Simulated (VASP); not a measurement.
Band-structure calculation of AlN

System: AlN (F-43m, 2 atoms in the cell).
Method: DFT, PBE, plane waves, PAW (VASP 6.6.1).

The structure was built on a prototype by a generator. The geometry comes from this level: r2SCAN (a point of a series of strains). It belongs to a series of runs on one base structure; here: hydrostatic strain +3.3%.

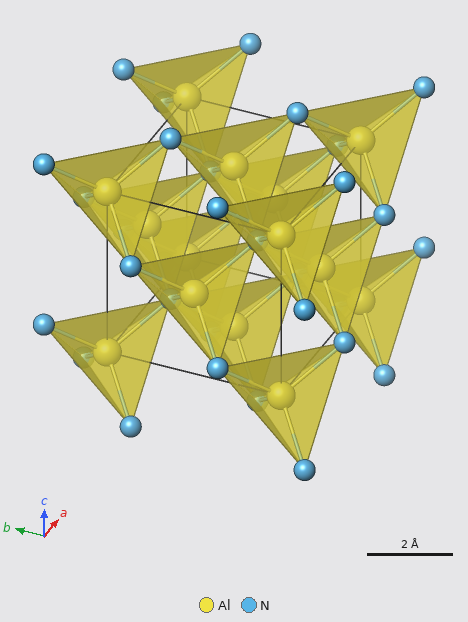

Figure 1. The structure (polyhedral view of the cell 4 times as large as that of the calculation, set on its symmetry axes, seen at an oblique angle; polyhedra are completed across the faces of the cell).

## Results in brief

| quantity | value |
| --- | --- |
| outcome | converged |
| space group (tolerance 0.01 Å) | F-43m (216) |
| electrons treated | 8 |
| free energy | −14.7770 eV |
| Fermi energy | 5.503 eV |
| band gap | 3.26 eV |
| pressure | −12.71 GPa |
| largest force (length of the vector) | under 0.001 eV/Å |
| hardware | 1 CPU thread, shared host |
| wall time | 3.8 s |
| peak memory | 0.14 GiB |

## Remarks

The cell is under a tension of 12.7 GPa at this level, so it is not at its volume of zero pressure.

## INCAR
```
ENCUT = 520.000000
SIGMA = 0.020000
EDIFF = 1.00e-07
GGA = PE
PREC = Accurate
IBRION = -1
ISIF = 2
ISMEAR = -1
NBANDS = 11
NELM = 120
NSW = 0
LASPH = .TRUE.
LCHARG = .TRUE.
LELF = .TRUE.
LWAVE = .FALSE.
LREAL = .FALSE.
```

## KPOINTS
```
KPOINTS created by Atomic Simulation Environment
0
Gamma
10 10 10
0 0 0
```

## KPOINTS_OPT
```
special points
6
Reciprocal
0.0000000000 0.0000000000 0.0000000000 1
-0.5000000000 -0.5000000000 0.0000000000 1
-0.3750000000 -0.3750000000 0.2500000000 1
-0.3750000000 0.0000000000 0.3750000000 1
0.0000000000 0.0000000000 0.5000000000 1
-0.5000000000 -0.2500000000 0.2500000000 1
```

## POSCAR
```
Al N
 1.0000000000000000
     0.0000000000000000    2.2571958303000002    2.2571958303000002
     2.2571958303000002    0.0000000000000000    2.2571958303000002
     2.2571958303000002    2.2571958303000002    0.0000000000000000
 Al  N
   1   1
Cartesian
  0.0000000000000000  0.0000000000000000  0.0000000000000000
  1.1285979151500001  1.1285979151500001  1.1285979151500001
```

Run as:
```bash
mpirun -np 1 vasp_std
```

## OSZICAR
```
N       E                     dE             d eps       ncg     rms          rms(c)
DAV:   1     0.101502162124E+02    0.10150E+02   -0.38530E+03  1066   0.599E+02
DAV:   2    -0.161075341260E+02   -0.26258E+02   -0.25176E+02  1296   0.130E+02
DAV:   3    -0.169835867558E+02   -0.87605E+00   -0.87481E+00  1264   0.229E+01
DAV:   4    -0.169884321410E+02   -0.48454E-02   -0.48449E-02  1160   0.187E+00
DAV:   5    -0.169884960947E+02   -0.63954E-04   -0.63953E-04  1250   0.208E-01    0.820E+00
DAV:   6    -0.147841234332E+02    0.22044E+01   -0.12281E+01  1209   0.169E+01    0.275E+00
DAV:   7    -0.147840015957E+02    0.12184E-03   -0.14286E-01  1127   0.312E+00    0.195E+00
DAV:   8    -0.147788037276E+02    0.51979E-02   -0.35456E-02  1115   0.175E+00    0.634E-01
DAV:   9    -0.147769022496E+02    0.19015E-02   -0.54202E-03  1232   0.435E-01    0.244E-01
DAV:  10    -0.147769483305E+02   -0.46081E-04   -0.62393E-04  1124   0.158E-01    0.224E-02
DAV:  11    -0.147769545032E+02   -0.61727E-05   -0.11000E-05  1238   0.247E-02    0.197E-02
DAV:  12    -0.147769540525E+02    0.45074E-06   -0.17694E-06  1157   0.930E-03    0.382E-03
DAV:  13    -0.147769539699E+02    0.82558E-07   -0.20246E-07   759   0.250E-03
   1 F= -.14776954E+02 E0= -.14776954E+02  d E =-.341830E-11
       N       E                     dE             ncg
DAV:   1     0.354558702822E+03   -0.17086E+04      140
DAV:   2     0.221709284044E+03   -0.13285E+03      155
DAV:   3     0.217332013372E+03   -0.43773E+01      168
DAV:   4     0.217305511859E+03   -0.26502E-01      159
DAV:   5     0.217305130601E+03   -0.38126E-03      162
DAV:   6     0.217305123319E+03   -0.72825E-05      156
DAV:   7     0.217305123165E+03   -0.15384E-06      159
DAV:   8     0.217305123163E+03   -0.25198E-08      124
```

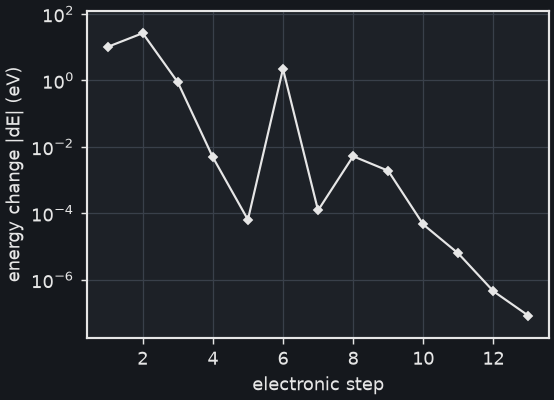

Figure 2. Convergence of the self-consistent field: energy change |dE| against the electronic step. It takes 13 electronic steps. The density is held fixed in the first few steps, and dE rises again when its update begins.

## Parts of OUTCAR
```
k-points           NKPTS =     47   k-points in BZ     NKDIM =     47   number of bands    NBANDS=     11

   NELECT =       8.0000    total number of electrons

   dimension x,y,z NGX =    24 NGY =   24 NGZ =   24
   dimension x,y,z NGXF=    48 NGYF=   48 NGZF=   48

  energy-cutoff  :      520.00
  volume of cell :       23.00
      direct lattice vectors                 reciprocal lattice vectors
     0.000000000  2.257195830  2.257195830    -0.221513789  0.221513789  0.221513789
     2.257195830  0.000000000  2.257195830     0.221513789 -0.221513789  0.221513789
     2.257195830  2.257195830  0.000000000     0.221513789  0.221513789 -0.221513789

 k-points in reciprocal lattice and weights: KPOINTS created by Atomic Simulation Env
   0.00000000  0.00000000  0.00000000       0.001
   0.10000000  0.00000000  0.00000000       0.008
   0.20000000  0.00000000  0.00000000       0.008
   0.30000000  0.00000000  0.00000000       0.008
   0.40000000  0.00000000  0.00000000       0.008
   0.50000000  0.00000000  0.00000000       0.004
   0.10000000  0.10000000  0.00000000       0.006
   0.20000000  0.10000000  0.00000000       0.024
   0.30000000  0.10000000  0.00000000       0.024
   0.40000000  0.10000000  0.00000000       0.024
   0.50000000  0.10000000  0.00000000       0.024
  -0.40000000  0.10000000  0.00000000       0.024
  -0.30000000  0.10000000  0.00000000       0.024
  -0.20000000  0.10000000  0.00000000       0.024
  -0.10000000  0.10000000  0.00000000       0.012
   0.20000000  0.20000000  0.00000000       0.006
   0.30000000  0.20000000  0.00000000       0.024
   0.40000000  0.20000000  0.00000000       0.024
   0.50000000  0.20000000  0.00000000       0.024
  -0.40000000  0.20000000  0.00000000       0.024
  -0.30000000  0.20000000  0.00000000       0.024
  -0.20000000  0.20000000  0.00000000       0.012
   0.30000000  0.30000000  0.00000000       0.006
   0.40000000  0.30000000  0.00000000       0.024
   0.50000000  0.30000000  0.00000000       0.024
  -0.40000000  0.30000000  0.00000000       0.024
  -0.30000000  0.30000000  0.00000000       0.012
   0.40000000  0.40000000  0.00000000       0.006
   0.50000000  0.40000000  0.00000000       0.024
  -0.40000000  0.40000000  0.00000000       0.012
   0.50000000  0.50000000  0.00000000       0.003
   0.30000000  0.20000000  0.10000000       0.024
   0.40000000  0.20000000  0.10000000       0.048
   0.50000000  0.20000000  0.10000000       0.048
  -0.40000000  0.20000000  0.10000000       0.024
   0.40000000  0.30000000  0.10000000       0.024
   0.50000000  0.30000000  0.10000000       0.048
  -0.40000000  0.30000000  0.10000000       0.048
  -0.30000000  0.30000000  0.10000000       0.048
  -0.20000000  0.30000000  0.10000000       0.024
   0.50000000  0.40000000  0.10000000       0.024
  -0.40000000  0.40000000  0.10000000       0.048
  -0.30000000  0.40000000  0.10000000       0.024
  -0.40000000  0.50000000  0.10000000       0.012
  -0.40000000  0.40000000  0.20000000       0.024
  -0.30000000  0.40000000  0.20000000       0.024
  -0.30000000  0.50000000  0.20000000       0.012

 E-fermi :   5.5034

 k-point     1 :       0.0000    0.0000    0.0000
  band No.  band energies     occupation
      1      -9.3564      2.00000
      2       5.0734      2.00000
      3       5.0734      2.00000
      4       5.0734      2.00000
      5       8.4220      0.00000
      6      16.6850      0.00000
      7      16.6850      0.00000
      8      16.6850      0.00000
      9      21.9845      0.00000
     10      21.9845      0.00000
     11      23.2065      0.00000

 k-point     2 :       0.1000    0.0000    0.0000
  band No.  band energies     occupation
      1      -9.2267      2.00000
      2       4.2589      2.00000
      3       5.0230      2.00000
      4       5.0230      2.00000
      5       9.1121      0.00000
      6      16.3010      0.00000
      7      16.8071      0.00000
      8      16.8071      0.00000
      9      20.8049      0.00000
     10      20.8049      0.00000
     11      22.4634      0.00000

 k-point     3 :       0.2000    0.0000    0.0000
  band No.  band energies     occupation
      1      -8.8593      2.00000
      2       2.7365      2.00000
      3       4.8975      2.00000
      4       4.8975      2.00000
      5      10.2348      0.00000
      6      15.5336      0.00000
      7      16.8074      0.00000
      8      16.8074      0.00000
      9      20.2462      0.00000
     10      20.2462      0.00000
     11      21.5718      0.00000

 k-point     4 :       0.3000    0.0000    0.0000
  band No.  band energies     occupation
      1      -8.3325      2.00000
      2       1.2233      2.00000
      3       4.7538      2.00000
      4       4.7538      2.00000
      5      11.0628      0.00000
      6      14.8562      0.00000
      7      16.3067      0.00000
      8      16.3067      0.00000
      9      21.1105      0.00000
     10      21.1105      0.00000
     11      21.2714      0.00000

 k-point     5 :       0.4000    0.0000    0.0000
  band No.  band energies     occupation
      1      -7.8168      2.00000
      2       0.0693      2.00000
      3       4.6456      2.00000
      4       4.6456      2.00000
      5      11.4658      0.00000
      6      14.4240      0.00000
      7      15.7983      0.00000
      8      15.7983      0.00000
      9      21.5543      0.00000
     10      22.7345      0.00000
     11      22.7345      0.00000

 [... the levels of 41 k-points are left out ...]

 k-point    47 :      -0.3000    0.5000    0.2000
  band No.  band energies     occupation
      1      -7.0003      2.00000
      2       1.1926      2.00000
      3       2.2118      2.00000
      4       2.6536      2.00000
      5      10.5781      0.00000
      6      15.1640      0.00000
      7      16.4892      0.00000
      8      16.5786      0.00000
      9      20.6792      0.00000
     10      23.4950      0.00000
     11      27.9366      0.00000

  Total       -1.8241465     -1.8241465     -1.8241465      0.0000000      0.0000000      0.0000000
  in kB     -127.0669444   -127.0669444   -127.0669444      0.0000000      0.0000000      0.0000000
  external PRESSURE =    -127.0669444 kB  Pullay stress =       0.0000000 kB

 POSITION                                       TOTAL-FORCE (eV/Angst)
 -----------------------------------------------------------------------------------
      0.00000      0.00000      0.00000         0.000000     -0.000000     -0.000000
      1.12860      1.12860      1.12860        -0.000000      0.000000      0.000000
 -----------------------------------------------------------------------------------
    total drift:                               -0.000000     -0.000000     -0.000000

  FREE ENERGIE OF THE ION-ELECTRON SYSTEM (eV)
  ---------------------------------------------------
  free  energy   TOTEN  =       -14.7769539699 eV

  energy  without entropy=      -14.7769539699  energy(sigma->0) =      -14.77695397
```

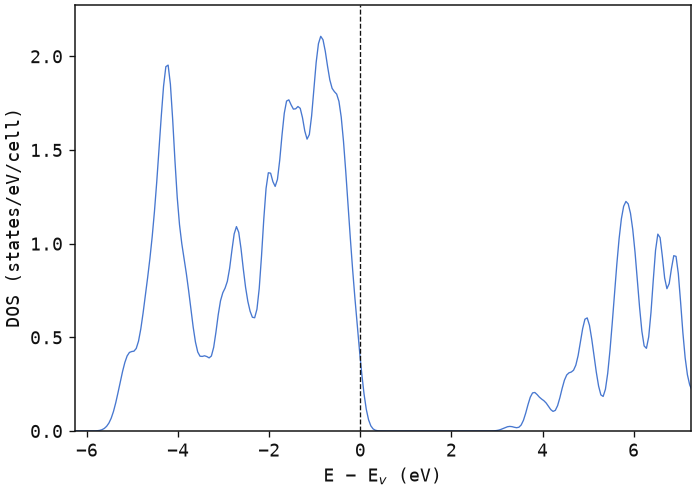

Figure 3. Density of states (the curve is built from the levels of the k mesh with Gaussians 0.3 eV wide, which also blur the band edges), with energies from the valence-band top. There is a gap of 3.26 eV on the k-point mesh. Small ripples come from the finite k-point mesh.

Hardware: one MPI rank of Intel Xeon 6975P-C. The machine was shared with other jobs.
